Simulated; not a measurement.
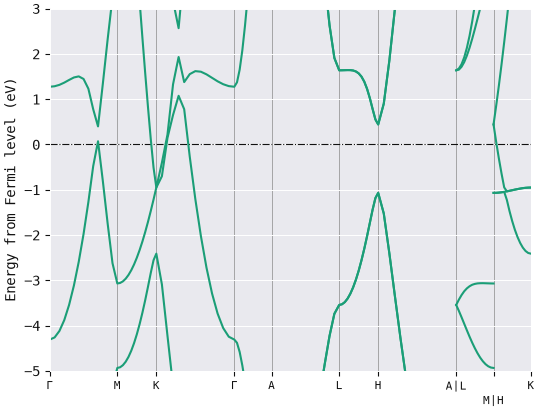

Band structure. Energies are counted from the Fermi level.

Question: Which system does the plot belong to?
A. Be, space group P6_3/mmc (No. 194), 2 atoms in the cell, hcp type; PBE
B. Pt, space group Im-3m, 1 atom in the cell, bcc type; PBE+SOC
C. Ga, space group Cmce (No. 64), 4 atoms in the cell, alpha type; PBE+SOC
D. Ir, space group Fm-3m, 1 atom in the cell, fcc type; PBE+SOC

Answer: A. A metal: 2 bands cross the Fermi level along this path. Bands cross the Fermi level on Γ–M, M–K, K–Γ and H–K, and not on Γ–A, A–L, L–H, H–A and L–M. A hexagonal (primitive) lattice: the path Γ–M–K–Γ–A–L–H–A|L–M|H–K runs through the special points of its Brillouin zone.

Level of theory: DFT PBE, scalar-relativistic, plane waves, PAW, no spin polarisation, 20×20×12 k mesh, 420 eV cutoff, Gaussian smearing of 0.05 eV.

Run times: 4 timed runs behind this took 20 to 92 s of wall time each, on 2 to 8 threads (processor not recorded). The program was a development build.
